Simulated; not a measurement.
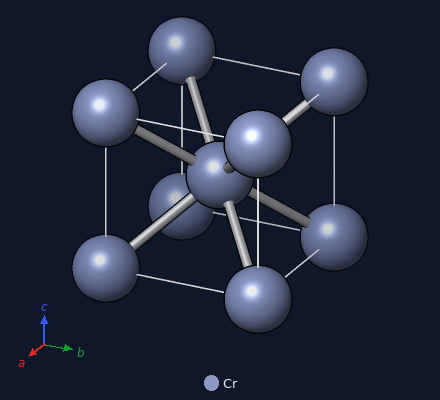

Cr (Im-3m, No. 229): the geometry relaxed with DFT PBE, scalar-relativistic, plane waves, PAW; the starting structure was generated, so it need not be a known form of this composition.

```yaml
crystal:
  lattice:
    - [2.84802, 0.00000, 0.00000]
    - [0.00000, 2.84802, 0.00000]
    - [0.00000, 0.00000, 2.84802]
  atoms:
    - { symbol: Cr, position: [0.00000, 0.00000, 0.00000] }
    - { symbol: Cr, position: [0.50000, 0.50000, 0.50000] }
```

> What will a HAADF-like image along [211] show? The image is simulated as a sum over atoms of Z^1.7, blurred by a 0.50 Å probe (no channelling). The probe carries 15 % of its weight in a tail 2.5 times as wide. The speckle of an amorphous layer was added.

The columns repeat on a rectangular net of 0.82 × 2.01 Å (plane group p2mm). All columns are alike (Cr). The shortest distance between visible columns is 0.82 Å in projection. Along the beam the structure repeats every 6.98 Å (by the cell; the image doesn't show it).

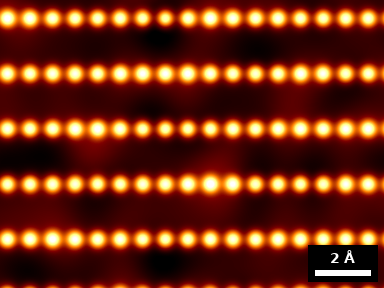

The simulated image.

Timing: the PBE cell relaxation behind this needed 7.9 s (wall time) on one thread (processor not recorded). The program was a development build.
